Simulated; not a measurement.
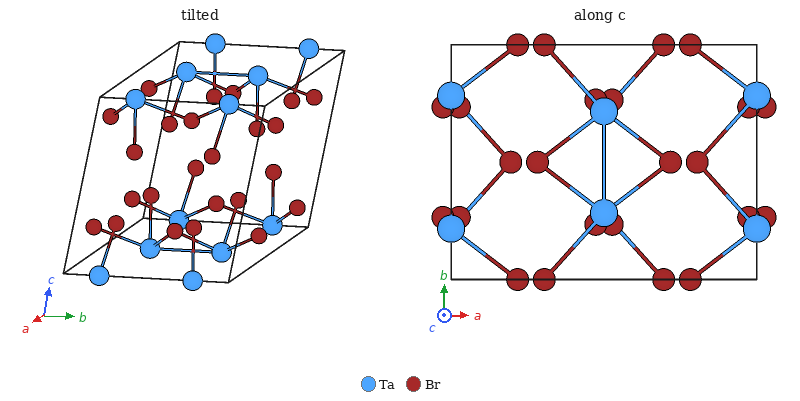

This ball-and-stick model is shown slightly off an axis and along the c axis. The box is the conventional unit cell; atoms on or close to its faces, edges and corners are drawn wherever they repeat. Cell: a = 12.52 Å, b = 7.21 Å, c = 8.64 Å, α = 90.00°, β = 131.41°, γ = 90.00°.

The picture shows a generated cell, made by putting these elements into a known structure type (the compound may or may not exist in this form); the geometry isn't optimised. It went into a calculation with the program.

> What is this?

Formula: TaBr4. Space group: C2/m (No. 12). Lattice: base-centred monoclinic. In the cell are 4 Ta, 16 Br, which makes 4 formula units. Counting contacts within bonding distance, the coordination numbers are Ta 7 and Br 1 to 2 (mean 1.5).

Calculation details: DFT, PAW plane waves, PBE0; plane-wave cutoff 420 eV, k-points about 0.55 Å⁻¹ apart, Fermi-Dirac smearing of 0.059 eV, no spin polarisation.

> How large a gap does the method give, if there is one?

A semiconductor at this level, with a gap of 2.58 eV on the k-mesh.

> What are the atomic charges by Bader's partition?

Ta +2.01 e; Br -0.55 to -0.48 e.

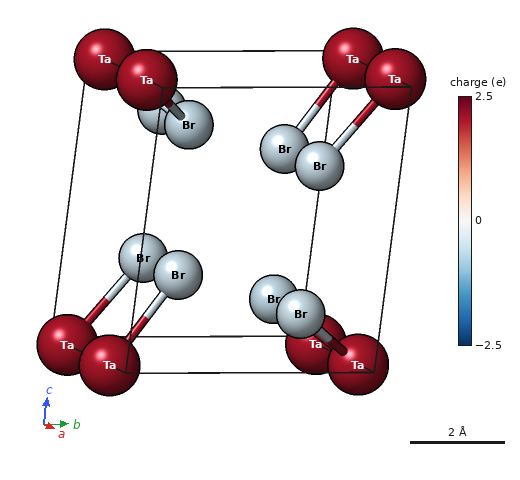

The atoms coloured by those charges. The run's cell of 10 atoms is drawn, so axes and origin can differ from the first picture.

> Does the calculation find this structure at rest?

No. The largest force is 0.66 eV/Å, on Br. The pressure is -0.8 GPa, so the cell would contract. The stress isn't hydrostatic: its largest component is 1.7 GPa in size.

The run behind this (10 atoms in its input) took 84 s (wall time) on 2 threads (processor not recorded). The program was a development build.
